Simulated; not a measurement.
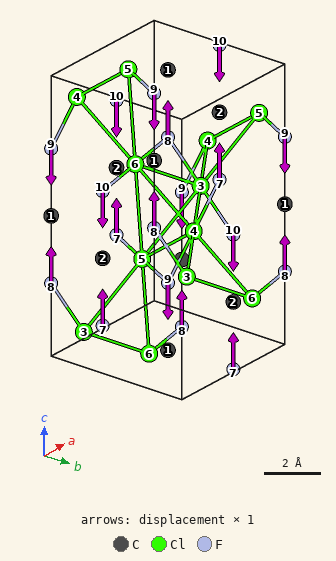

This is a relaxation of a crystal of CCl₂F₂ (built on the BaAg2O2-141 type type). The starting structure is drawn; purple arrows show the displacements (the part carried along by the change of the cell is left out), at their true length.

A ball-and-stick model of the conventional cell (2 times the calculation's cell), seen from a free direction. Lengths and directions refer to the drawn axes.

These are results of DFT, PBEsol, plane waves, PAW, not measurements.

Input
```yaml
crystal:
  lattice:
    - [-2.99624833, 2.99624833, 5.57011226]
    - [2.99624833, -2.99624833, 5.57011226]
    - [2.99624833, 2.99624833, -5.57011226]
  atoms:
    - { symbol: C, position: [0.5, 0.5, 0.0] }
    - { symbol: C, position: [0.25, 0.75, 0.5] }
    - { symbol: Cl, position: [0.375, 0.125, 0.25] }
    - { symbol: Cl, position: [0.875, 0.125, 0.25] }
    - { symbol: Cl, position: [0.875, 0.625, 0.75] }
    - { symbol: Cl, position: [0.875, 0.125, 0.75] }
    - { symbol: F, position: [0.00981408, 0.50981408, 0.5] }
    - { symbol: F, position: [0.25981408, 0.25981408, 0.0] }
    - { symbol: F, position: [0.74018592, 0.74018592, 0.0] }
    - { symbol: F, position: [0.49018592, 0.99018592, 0.5] }
kpoints:
  mp_grid: { grid: [6, 6, 6] }
hamiltonian:
  xc: pbesol
scf:
  occupations: { method: fermi_dirac, width: 0.03 }
relax:
  f_tol: 0.01
  cell: {}
  max_steps: 120
```

Command:
```bash
dft run input.yaml --threads 4 --pin off --max-ram 4608MiB --backend cpu --events-out ev --progress --plain --runs-dir out
```

Q: Which element moves most?

A: Fluorine: up to 1.49 Å, against 0.00 Å for chlorine.

Q: What happened in the run?

A: The largest moves relative to the cell, 1.49 Å, are those of F7, F8, F9 and F10. F9 goes along −c. Cl and C stay in place. The volume changes by −19.7 %, with a = b 5.992 → 5.307 Å (−11.4 %), c 11.140 → 11.405 Å (+2.4 %). Near-neighbour distances that change, for instance: C1–F8 2.676 → 1.252 Å, Cl3–F10 2.121 → 3.303 Å, Cl3–Cl6 2.996 → 2.653 Å, Cl3–Cl4 3.499 → 3.413 Å. New near contacts form, among them: C1–F8 (2.68 → 1.25 Å), C1–F9 (2.68 → 1.25 Å), C2–F10 (2.68 → 1.25 Å), C2–F7 (2.68 → 1.25 Å). The space group stays I4_1/amd (No. 141). The energy falls by 950 meV per atom in 18 accepted moves (22 points after the start). Largest force component: 0.62 eV/Å at the start, 0.00045 eV/Å at the end. The pressure goes from −5.63 to −0.04 GPa. The line search rejected the trial steps at points 9, 16 of the run, counted from 0. The SCF was repeated twice at an unchanged geometry on a basis and grid sized afresh for the cell, which shifted the energy by 3.2 meV per atom at most.

Limits of the set-up: without a dispersion correction the spacing of layers or molecules that only dispersion holds together is unreliable.

A run of the PBEsol relaxation behind this (10 atoms in its input) needed 73 s of wall time on 4 threads of Arm Neoverse V2, with a peak memory of 0.65 GiB. The host was shared with other jobs. The program was a development build.
